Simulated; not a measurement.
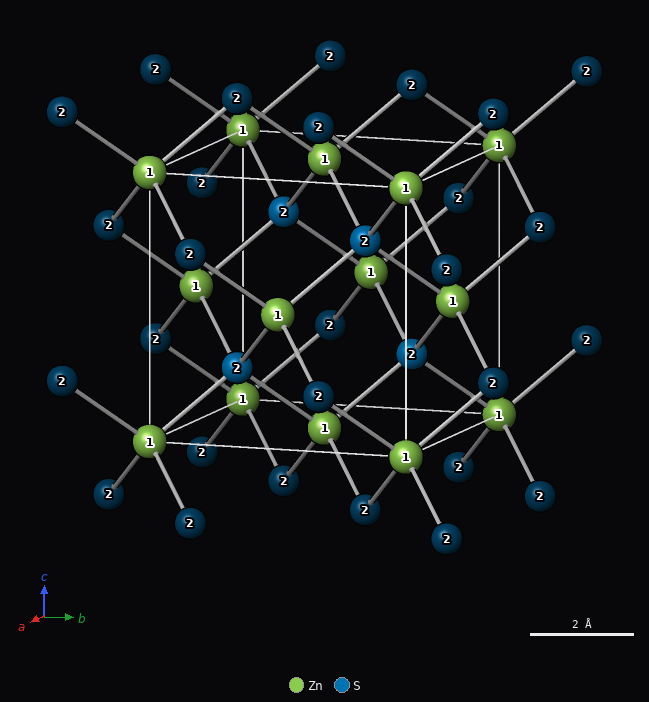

Fig. 1: The structure (ball-and-stick view of the cell 4 times as large as that of the calculation, set on its symmetry axes, seen slightly off an axis; neighbours outside the cell are drawn fainter; atoms are numbered from 1 in the order of the input).

# Band-structure calculation of ZnS

System: ZnS (F-43m, 2 atoms in the cell).
Method: DFT, r2SCAN, plane waves, PAW, no spin polarisation.

The structure was built on a prototype by a generator. The geometry comes from this level: r2SCAN (a point of a series of strains). It belongs to a series of runs on one base structure; here: hydrostatic strain -1.0%. Figures and captions count atoms from 1; the log counts them from 0 in places.

## What the program printed
```
scf.n_extra_bands = 4 over 9 filled bands (N_el = 18.0): the run solves 13 bands
Engine: dft, x86_64-unknown-linux-gnu
Pseudopotentials: kind: paw
Pseudopotential: Zn, paw, valence charge 12, recommended cutoff 500 eV (meta_gga), Zn.paw
Pseudopotential: S, paw, valence charge 6, recommended cutoff 500 eV (meta_gga), S.paw
Functional definition: r2SCAN
  parameter k0 = 0.174
  parameter k1 = 0.065
  parameter a1 = 4.9479
  exchange = r2scan_x(k0 = k0, k1 = k1, a1 = a1)
  correlation = r2scan_c
Crystal: 2 atoms, lattice volume = 37.946 Å³
Basis set: ecut = 500 eV, 941 PW (Γ), exchange–correlation on 120×120×120 points (64 copies of the dense FFT grid, shifted against one another)
Bands: 13, of which v1, the nominal top of the filled ones, is band 9 counted from 1 (8 counted from 0)
Symmetry: 24 space group operations
Space group: F-43m (ITA 216), of the structure as read, at distance tolerance 3.4e-5 Å
k-points: 29 of 512 (time reversal used)
Non-local potential: Zn, projectors of the file, l = 0: 2, l = 1: 2, l = 2: 3, l = 3: 1
Non-local potential: S, projectors of the file, l = 0: 2, l = 1: 2, l = 2: 2
PAW form: soft (Blöchl's): semilocal exchange-correlation on the pseudo side does not see the compensation charge
PAW frozen core: Zn, regenerated for the run's functional (the file was generated under x = pbe(κ = 0.804, μ = 0.2195149727645171), c = pbe(β = 0.06672455060314922))
PAW frozen core: S, regenerated for the run's functional (the file was generated under x = pbe(κ = 0.804, μ = 0.2195149727645171), c = pbe(β = 0.06672455060314922))
PAW one-centre angular grid: Zn, 590 points (default); XC on 261 of its mesh's 2673 points in the sphere
PAW one-centre angular grid: S, 302 points (default); XC on 160 Gauss nodes
Initial density: superposition of atomic densities (neutral atoms: chi_scale 0, normalization atom), corrected by the library's trained network
Initial wavefunctions: pseudopotential atomic-orbital guess
Functional: x = r2scan, c = r2scan; τ floored in thin density (d = 2e-4 eV/Å³)
SCF iter   1: F=—  HF=-4233.441689 eV  |F-HF|=—  |Δ(HF+E_count)|=         —  Δρ=1.58e-2  dr2=4.73e-2  dr2_τ=7.45e-3  ethr=1.77e-3  ⟨swp⟩=4.7  Hψ=2024  notcnv=0  defer=42
preconditioner: auto → none  [insulator: Δε(μ)=2.830 eV  Ē_g=13.245 eV  n_scr=14 (ndim 8)  ℏωp=25.6 eV  f_vac=0.022  ε∞_Penn≈4.7]
SCF iter   2: F=—  HF=-4233.446119 eV  |F-HF|=—  |Δ(HF+E_count)|=   4.43e-3  Δρ=4.91e-3  dr2=8.79e-3  dr2_τ=3.60e-4  ethr=2.63e-4  ⟨swp⟩=2.3  Hψ=919  notcnv=0  defer=52
SCF iter   3: F=—  HF=-4233.440670 eV  |F-HF|=—  |Δ(HF+E_count)|=   5.45e-3  Δρ=2.94e-3  dr2=1.34e-3  dr2_τ=8.41e-6  ethr=4.88e-5  ⟨swp⟩=2.1  Hψ=679  notcnv=0  defer=54
SCF iter   4: F=—  HF=-4233.441021 eV  |F-HF|=—  |Δ(HF+E_count)|=   3.50e-4  Δρ=3.12e-4  dr2=5.70e-5  dr2_τ=3.09e-6  ethr=7.42e-6  ⟨swp⟩=3.0  Hψ=933  notcnv=0  defer=53
SCF iter   5: F=—  HF=-4233.441002 eV  |F-HF|=—  |Δ(HF+E_count)|=   1.82e-5  Δρ=1.41e-4  dr2=7.12e-6  dr2_τ=9.45e-8  ethr=3.17e-7  ⟨swp⟩=2.0  Hψ=449  notcnv=0  defer=1
SCF iter   6: F=-4233.441002 eV  HF=-4233.441002 eV  |F-HF|=2.58e-9  |Δ(HF+E_count)|=   9.05e-7  Δρ=8.58e-6  dr2=2.27e-8  dr2_τ=2.28e-9  ethr=5.56e-10  ⟨swp⟩=9.1  Hψ=3176  notcnv=0
SCF 1 converged in 6 iterations: F = -4233.441002 eV  dr2 = 2.27e-8
  greatest PAW one-centre occupation: 0.983 electrons in one spin orbital (limit 2), on the Zn atom at site 0 (counted from 0), in its partial waves of l = 2
NSCF: frozen V_eff on 6 k-points
SCF converged after 6 iterations
Free energy (F): -4233.441002 eV
Harris-Foulkes:  -4233.441002 eV  (|F-HF|=2.58e-9)
Internal energy: -4233.441002 eV  (E = F + TS)
E sigma→0 (E₀):  -4233.441002 eV
Fermi energy:    6.029976 eV
--- Per-component energies (eV) ---
  E_band       = 4.296523
  E_kinetic    = 238.414821
  E_local      = -2021.040655  (includes V_loc(G=0)·N_el)
  E_nonlocal   = 646.310637
  E_hartree    = 848.712675
  E_xc         = -216.299923
  E_vxc        = -148.943440  (∫ρ·V_xc dr)
  E_paw        = -2459.487309  (= ΣΔE_a)
  E_vpaw       = -415.236040  (= ΣTr[D̂ρ^β])
  E_aug_tail   = -0.000044  (compensation charges beyond the density's cutoff)
  E_vtau       = 7.365632  (kinetic-family band-sum trace: ∫τ·v_τ [+ j·A + Jᵃ·Aᵃ] dr)
  E_ewald      = -1269.758818
  E_core_change = -0.292385  (= ΣΔE_core)
  E_smearing   = -0.000000  (= −TS)
  E_closure    = 0.000000  (closes the sum)
  Σ components = -4233.441002   (vs F -4233.441002, Δ=0.00e0)
--- Forces (eV/Å), atoms counted from 1 ---
  atom   1  Zn     0.00000000    -0.00000000     0.00000000
  atom   2  S     -0.00000000     0.00000000    -0.00000000
  max |Σ_I F_I| component: 3.82e-17 eV/Å
--- Stress (GPa, compression-positive) ---
        2.578419       0.000000      -0.000000
       -0.000000       2.578419       0.000000
       -0.000000       0.000000       2.578419
  P = ⅓ Tr σ = 2.5784 GPa (25.784 kbar)
--- Band table (eV; the first three rows and the last of 29) ---
  k-point 0: bands = ["-7.9371", "-0.6318", "-0.6318", "-0.6318", "-0.0420", "-0.0420", "6.0300", "6.0300", "6.0300", "8.8755", "12.8649", "12.8649", "12.8649"]
  k-point 1: bands = ["-7.8091", "-0.6317", "-0.6079", "-0.6079", "-0.0438", "-0.0438", "4.9151", "5.8688", "5.8688", "9.6605", "12.7979", "13.1391", "13.1391"]
  k-point 2: bands = ["-7.4738", "-0.5851", "-0.5549", "-0.5549", "-0.0401", "-0.0401", "3.0835", "5.5174", "5.5174", "10.1474", "13.5192", "13.5192", "13.5720"]
  k-point 28: bands = ["-6.5615", "-0.4876", "-0.2997", "-0.1220", "-0.0880", "0.4004", "1.1938", "3.0208", "3.0868", "12.0543", "12.7821", "14.5563", "14.6687"]
```

## File rho_z.tsv
```
# z_ang	rho[e/angstrom^3]
# format = dft-planar-average/11
# lattice	0.000000000	2.667144975	2.667144975
# lattice	2.667144975	0.000000000	2.667144975
# lattice	2.667144975	2.667144975	0.000000000
# sites	2
# site	30	0.000000000	0.000000000	0.000000000
# site	16	1.333572487	1.333572487	1.333572487
0.000000	1.460830e0
0.125730	1.382971e0
0.251461	1.141530e0
0.377191	8.753413e-1
0.502922	6.750096e-1
0.628652	5.508723e-1
0.754383	4.756973e-1
0.880113	4.252248e-1
1.005843	3.884135e-1
1.131574	3.611139e-1
1.257304	3.393688e-1
1.383035	3.178656e-1
1.508765	2.922622e-1
1.634495	2.613905e-1
1.760226	2.270169e-1
1.885956	1.926166e-1
2.011687	1.617159e-1
2.137417	1.364735e-1
2.263148	1.178104e-1
2.388878	1.059087e-1
2.514608	1.009505e-1
2.640339	1.042043e-1
2.766069	1.180065e-1
2.891800	1.457082e-1
3.017530	1.940029e-1
3.143260	2.784803e-1
3.268991	4.276270e-1
3.394721	6.704393e-1
3.520452	9.950697e-1
3.646182	1.306701e0
```

## File v_z.tsv
```
# z_ang	v_es[eV]	v_tot[eV]
# format = dft-planar-average/11
# xc	r2scan
# density_cutoff_ev	2000
# datasets	Zn=:simpson_from_first_knot:soft:shift=0	S=:simpson_from_first_knot:soft:shift=0
# lattice	0.000000000	2.667144975	2.667144975
# lattice	2.667144975	0.000000000	2.667144975
# lattice	2.667144975	2.667144975	0.000000000
# sites	2
# site	30	0.000000000	0.000000000	0.000000000
# site	16	1.333572487	1.333572487	1.333572487
0.000000	-5.447262e-1	-1.336922e1
0.125730	-1.491490e0	-1.467441e1
0.251461	-2.293961e0	-1.567725e1
0.377191	-2.762011e0	-1.618059e1
0.502922	-2.783679e0	-1.603845e1
0.628652	-2.380816e0	-1.544005e1
0.754383	-1.656746e0	-1.449365e1
0.880113	-7.280156e-1	-1.322533e1
1.005843	2.782491e-1	-1.186293e1
1.131574	1.230828e0	-1.050024e1
1.257304	2.092387e0	-9.112475e0
1.383035	3.012518e0	-7.670065e0
1.508765	4.168512e0	-5.994965e0
1.634495	5.530587e0	-4.076357e0
1.760226	6.920507e0	-2.141268e0
1.885956	8.117318e0	-4.138272e-1
2.011687	8.964679e0	9.213617e-1
2.137417	9.444022e0	1.798889e0
2.263148	9.633935e0	2.302383e0
2.388878	9.611927e0	2.497228e0
2.514608	9.400341e0	2.374330e0
2.640339	8.902909e0	1.861249e0
2.766069	8.061358e0	9.475554e-1
2.891800	6.971453e0	-4.083388e-1
3.017530	5.781371e0	-2.243591e0
3.143260	4.589061e0	-4.333489e0
3.268991	3.437075e0	-6.442004e0
3.394721	2.350708e0	-8.466451e0
3.520452	1.350168e0	-1.026519e1
3.646182	4.075977e-1	-1.186647e1
```

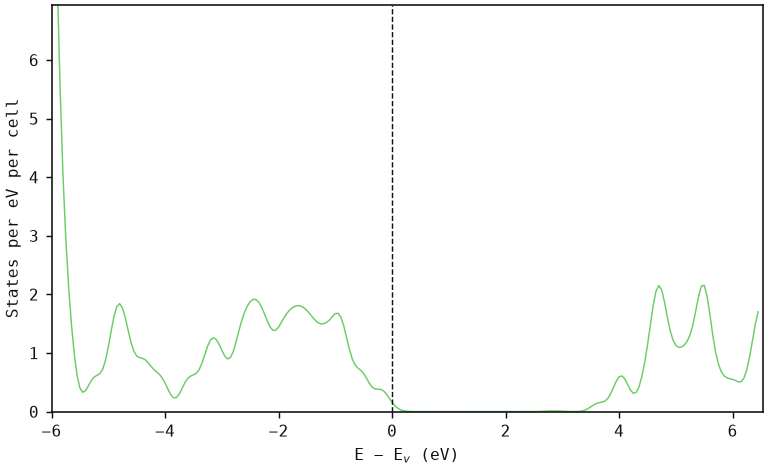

Fig. 2: Density of states (the curve is built from the levels of the k mesh with Gaussians 0.3 eV wide, which also blur the band edges), with energies from the valence-band top. There is a gap of 2.85 eV on the k-point mesh. Small ripples come from the finite k-point mesh.

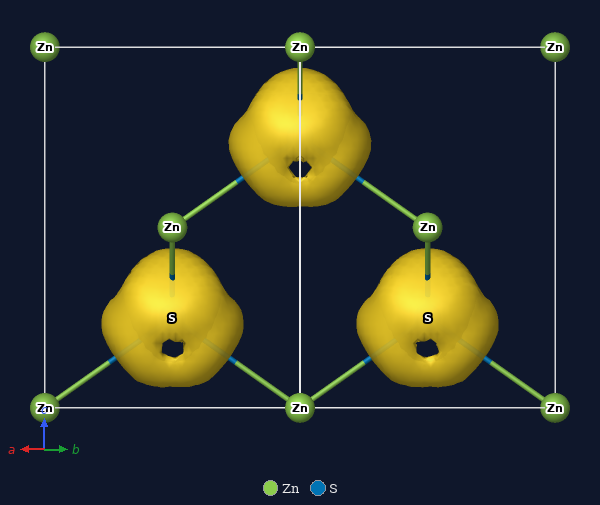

Fig. 3: Isosurface of the electron localisation function at 0.8 (yellow), seen along [110]. Only the valence region is drawn (cores and ρ < 0.01 e/Å³ removed). Sticks mark near contacts. The outline is the cell set on symmetry axes. Values along some short contacts: Zn–S (2.31 Å): the ELF is about 0.60 at the midpoint. The plotted fields are those of the smooth pseudo-waves, so they aren't physical inside the PAW spheres.

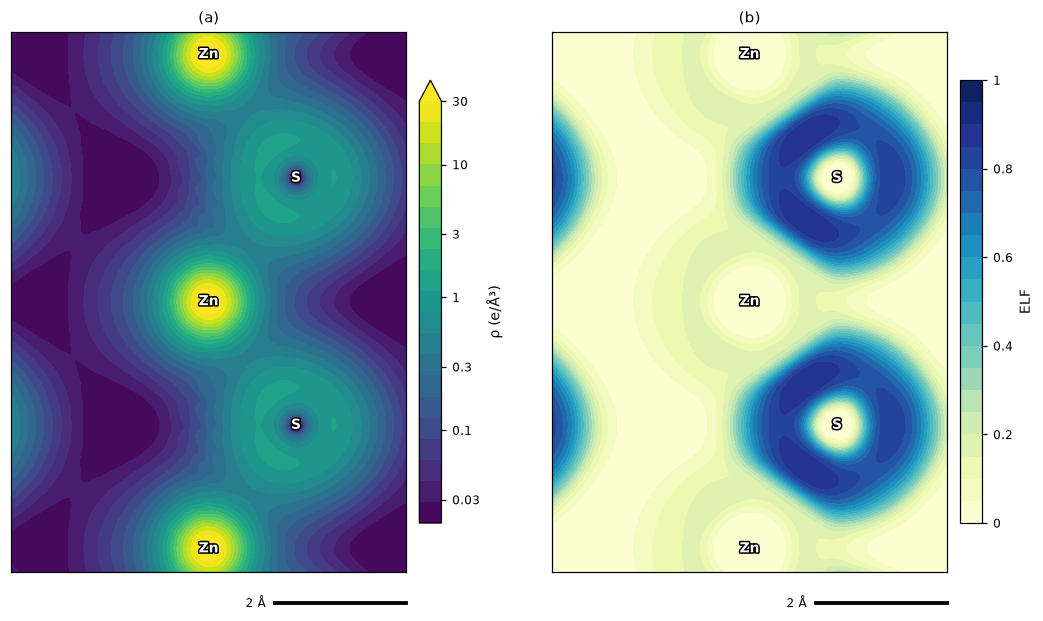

Fig. 4: (a) valence pseudo-density; (b) ELF on the (011) plane of the conventional cell. The section cuts through Zn and S sites. Zn–S (2.31 Å): ρ at the midpoint is about 0.54 e/Å³; the ELF is about 0.60 at the midpoint. Away from the nuclei the density in this plane falls to 0.02 e/Å³ at its lowest.

This output came from the following input.

## The input
```yaml
crystal:
  lattice:
    - [0.0, 2.667144975, 2.667144975]
    - [2.667144975, 0.0, 2.667144975]
    - [2.667144975, 2.667144975, 0.0]
  atoms:
    - { symbol: Zn, position: [0.0, 0.0, 0.0] }
    - { symbol: S, position: [0.25, 0.25, 0.25] }
kpoints:
  mp_grid: { grid: [8, 8, 8] }
  band_path:
    path:
      - [0.0, 0.0, 0.0]
      - [-0.5, -0.5, 0.0]
      - [-0.375, -0.375, 0.25]
      - [-0.375, 0.0, 0.375]
      - [0.0, 0.0, 0.5]
      - [-0.5, -0.25, 0.25]
    npoints: 1
hamiltonian:
  xc: r2scan
scf:
  occupations: { method: fixed }
  n_extra_bands: 4
output:
  forces: true
  stress: true
  eigenvalues: true
  write_density: true
  write_potential: true
  elf: true
  volumetric_format: npy
```

Launch command:
```bash
dft run input.yaml --threads 4 --pin off --max-ram 4608MiB --backend cpu --events-out ev --progress --plain --runs-dir out
```

## Key numbers

| quantity | value |
| --- | --- |
| outcome | converged |
| space group (tolerance 0.01 Å) | F-43m (216) |
| electrons treated | 18 |
| free energy | −4233.4410 eV |
| Fermi energy | 6.030 eV |
| gap on the k-point mesh | 2.85 eV |
| pressure | 2.58 GPa |
| largest force (length of the vector) | under 0.001 eV/Å |
| hardware | 4 threads of AMD EPYC (Zen 5), 32 GiB of memory available, shared host |
| wall time | 0.58 s (CPU time 1.8 s) |
| peak memory | 0.49 GiB |
